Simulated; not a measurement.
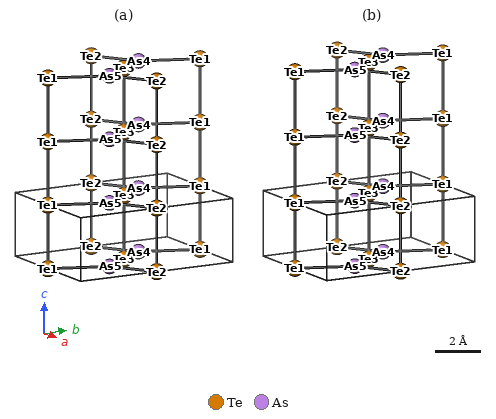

The structure of a crystal of Te3As2 (a generated structure, set up in P6/mmm) before (left) and after (right) a relaxation, at one scale.

The picture is a ball-and-stick view of the cell of the calculation, repeated 1 × 1 × 3 with one cell outlined, seen slightly off an axis.

Computed with an electronic-structure code, DFT PBE, scalar-relativistic, plane waves, PAW. (plane-wave cutoff 420 eV; k-point mesh 6 × 6 × 14; occupations gaussian; smearing width 0.1 eV; no spin polarisation; cell and atoms relaxed; force threshold 0.01 eV/Å; at most 80 steps)

**Describe what moved and what it gained.**

The run was cut off at its time limit before it had confirmed the relaxation, so the last structure need not be the relaxed one. The atoms keep their places relative to the cell (all moves are under 0.005 Å). The drawn cell changes as follows: a = b 9.999 → 9.712 Å (−2.9 %), c 2.865 → 2.955 Å (+3.1 %); the volume changes by −2.7 %. Some distances before and after: Te1–Te1 2.865 → 2.955 Å, Te1–As4 2.886 → 2.804 Å. The space group stays P6/mmm (No. 191). After 3 geometry steps the energy has fallen by 30.8 meV per atom. All forces vanish by symmetry, so only the cell relaxes. The pressure goes from 0.04 to 0.00 GPa.

Run time: the PBE cell relaxation behind this (5 atoms in its input) was stopped at its time limit after 7.2 min of wall time on one thread of Intel Xeon at 2.5 GHz (Skylake/Cascade Lake), with a peak memory of 0.78 GiB. Command: `dft run input.yaml --threads 1 --pin off --max-ram 2560MiB --backend cpu --events-out ev --progress --plain --runs-dir out`. The host was shared, and the program was a development build.
